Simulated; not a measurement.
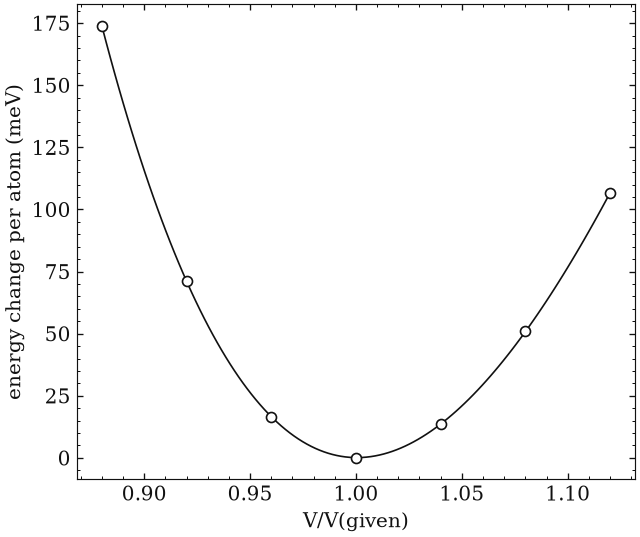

The plot gives the computed energy change per atom against V/V(given) for Pt, space group Fd-3m (No. 227).

The given structure:
```xyz
2
Lattice="0.0000 2.8690 2.8690 2.8690 0.0000 2.8690 2.8690 2.8690 0.0000" Properties=species:S:1:pos:R:3 pbc="T T T"
Pt    0.7173    0.7173    0.7173
Pt    5.0208    5.0208    5.0208
```

Computed with an electronic-structure code: plane-wave DFT, scalar-relativistic PAW made under PBE with cores redone for the functional, no dispersion; the given relaxed cell is scaled uniformly, energy at zero smearing counts from the unscaled cell, pressure at the given Fermi-Dirac smearing is positive in compression. Level: r2SCAN, spin-polarised. The state reached is ferromagnetic.

```csv
setting,value
wave cutoff,500 eV
smearing width,0.05 eV
k mesh,11×11×11
```

V(given) is 23.62 Å³/atom.

From this curve and the settings, what does the calculation give for the pressure and largest site moment at the same points?

The pressure falls from 22.03 GPa at V/V(given) 0.88 to −10.68 GPa at 1.12, and changes sign near 1.00. The largest site moment rises from 0.44 μB at V/V(given) 0.88 to 0.71 μB at 1.12.

```json
{"V/V(given)": "0.88", "pressure (GPa)": "22.03", "largest site moment (μB)": "0.44"}
{"V/V(given)": "0.92", "pressure (GPa)": "12.90", "largest site moment (μB)": "0.56"}
{"V/V(given)": "0.96", "pressure (GPa)": "5.73", "largest site moment (μB)": "0.63"}
{"V/V(given)": "1.00", "pressure (GPa)": "0.02", "largest site moment (μB)": "0.67"}
{"V/V(given)": "1.04", "pressure (GPa)": "-4.48", "largest site moment (μB)": "0.69"}
{"V/V(given)": "1.08", "pressure (GPa)": "-7.98", "largest site moment (μB)": "0.70"}
{"V/V(given)": "1.12", "pressure (GPa)": "-10.68", "largest site moment (μB)": "0.71"}
```

Limits of the calculation: search for a lower magnetic state is off.

Time and hardware: 7 timed runs behind this (r2SCAN equation of state; inputs of 2 atoms) took 12 to 18 s of wall time each (median 15 s), on 2 threads of Arm Neoverse V2. Launch command: `dft run input.yaml --threads 2 --pin off --max-ram 6144MiB --backend cpu --events-out ev --progress --plain --runs-dir out`. The hosts were shared, so the times are rough. The program was a development build.
